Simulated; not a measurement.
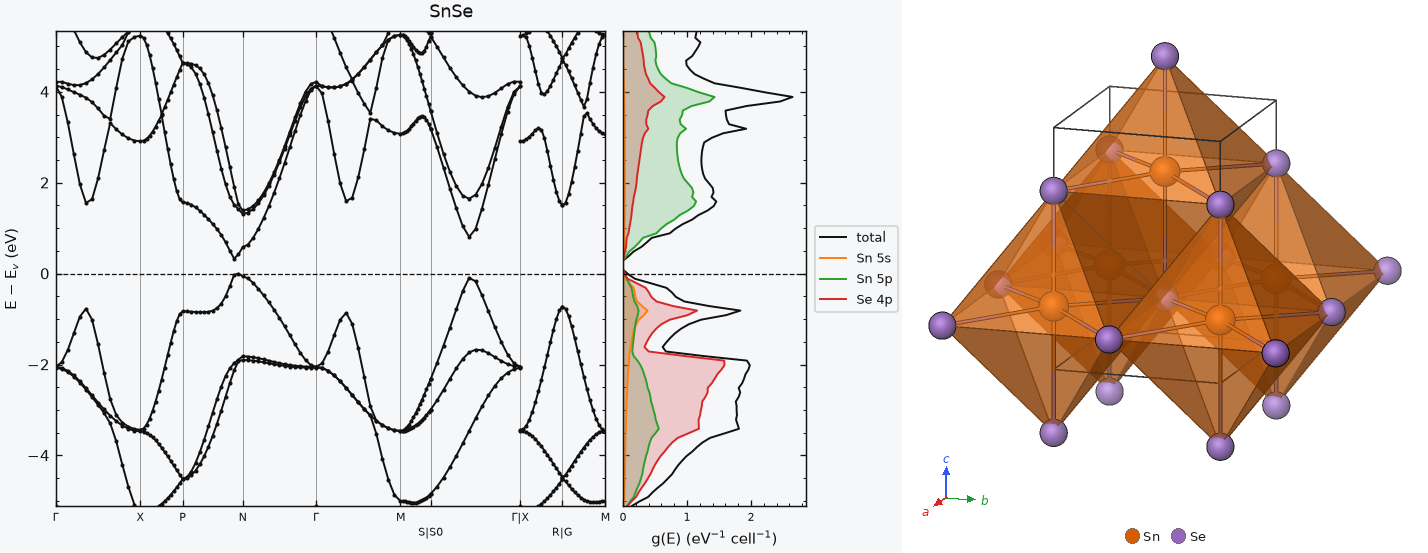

Band structure and density of states, beside the structure. Energies are counted from the top of the valence band. The partial curves are projected on Löwdin-orthogonalised atomic shells.

The input:

```
crystal:
  lattice:
    - [-2.1441760442, 2.1441760442, 3.0458386458]
    - [2.1441760442, -2.1441760442, 3.0458386458]
    - [2.1441760442, 2.1441760442, -3.0458386458]
  atoms:
    - { symbol: Sn, position: [0.2617670146, 0.2617670146, 0.0] }
    - { symbol: Se, position: [0.7382329854, 0.7382329854, 0.0] }
basis:
  ecutwfc: 420
kpoints:
  mp_grid: { grid: [12, 12, 12] }
  band_path:
    path:
      - [[0.0, 0.0, 0.0], [0.0, 0.0, 0.5], [0.25, 0.25, 0.25], [0.0, 0.5, 0.0], [0.0, 0.0, 0.0], [0.5, 0.5, -0.5], [0.3738931, 0.6261069, -0.3738931]]
      - [[-0.3738931, 0.3738931, 0.3738931], [0.0, 0.0, 0.0]]
      - [[0.0, 0.0, 0.5], [-0.24778619, 0.24778619, 0.5]]
      - [[0.5, 0.5, -0.24778619], [0.5, 0.5, -0.5]]
    npoints: 14
hamiltonian:
  xc: pbesol
scf:
  occupations: { method: gaussian, width: 0.02 }
  n_extra_bands: 6
output:
  forces: true
  stress: true
  eigenvalues: true
  populations: true
  dos: { projected: true, de: 0.02, nscf_kmesh: { grid: [18, 18, 18] } }
  bader: true
  write_density: true
  write_potential: true
  elf: true
  volumetric_format: npy
```

Command:
```bash
dft run input.yaml --threads 1 --pin off --max-ram 2560MiB --backend cpu --events-out ev --progress --plain --runs-dir out
```

> Is there a gap? Give its size, its kind and where the band edges lie.

A semiconductor. The gap along this path is 0.33 eV, from the valence-band top between P and N to the conduction-band bottom between P and N; the smallest direct gap, between P and N, is only slightly larger at 0.36 eV.

The structure is an invented one, so it need not be a known or stable phase.

The PBEsol single point behind this (2 atoms in its input) took 75 s of wall time on one thread of Arm Neoverse V1, with a peak memory of 0.58 GiB. The host was shared, and the program was a development build.
